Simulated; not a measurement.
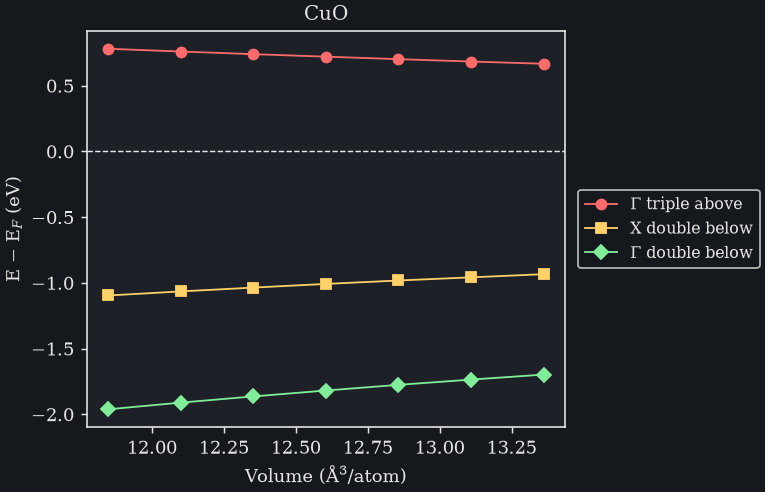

Levels at named k points against volume, from the Fermi level of each run. Each is named by its point, its degeneracy (spin aside) and its side of the Fermi level at the middle volume, where it is the nearest level on that side.

System: zincblende CuO, space group F-43m (No. 216), 2 atoms in the primitive cell. The cell is scaled at fixed shape and fractional positions; at the middle volume, cubic a = 4.655 Å. Level of theory: PBE, JTH PAW, no spin polarisation, no spin-orbit coupling, 10×10×10 k mesh, 1380 eV cutoff, Fermi-Dirac smearing of 0.05 eV.

**How does each level move against the Fermi level from 11.85 Å³/atom to 13.36 Å³/atom?**

Γ triple above goes from +0.78 to +0.67 eV, X double below goes from −1.10 to −0.93 eV and Γ double below goes from −1.96 to −1.70 eV.

```
       volume  Γ triple above (eV)  X double below (eV)  Γ double below (eV)
11.85 Å³/atom                 0.78                −1.10                −1.96
12.10 Å³/atom                 0.76                −1.06                −1.91
12.35 Å³/atom                 0.74                −1.04                −1.86
12.60 Å³/atom                 0.72                −1.01                −1.82
12.86 Å³/atom                 0.70                −0.98                −1.78
13.11 Å³/atom                 0.68                −0.96                −1.74
13.36 Å³/atom                 0.67                −0.93                −1.70
```

An odd number of electrons without spin polarisation forces a metal; a magnetic or distorted state may lie lower. The run has no spin polarisation, though such a crystal can be magnetic. Semilocal functionals often make such compounds metallic where correlation or magnetic order opens a gap, which also shifts bond lengths. The usual form of CuO is monoclinic. The cell was built from a pattern and not relaxed, so its bond lengths can be off. The Fermi level is that of this mesh and smearing. The pressure runs from −3 to −14 GPa along the series.

Run times: 7 timed runs behind this (PBE single point; inputs of 2 atoms) took 4.4 to 5.1 s of wall time each (median 4.6 s), on 2 threads of Arm Neoverse V1. Launch command: `dft run input.yaml --threads 2 --pin off --max-ram 5632MiB --backend cpu --events-out ev --progress --plain --runs-dir out`. The hosts were shared with other jobs. The program was a development build.
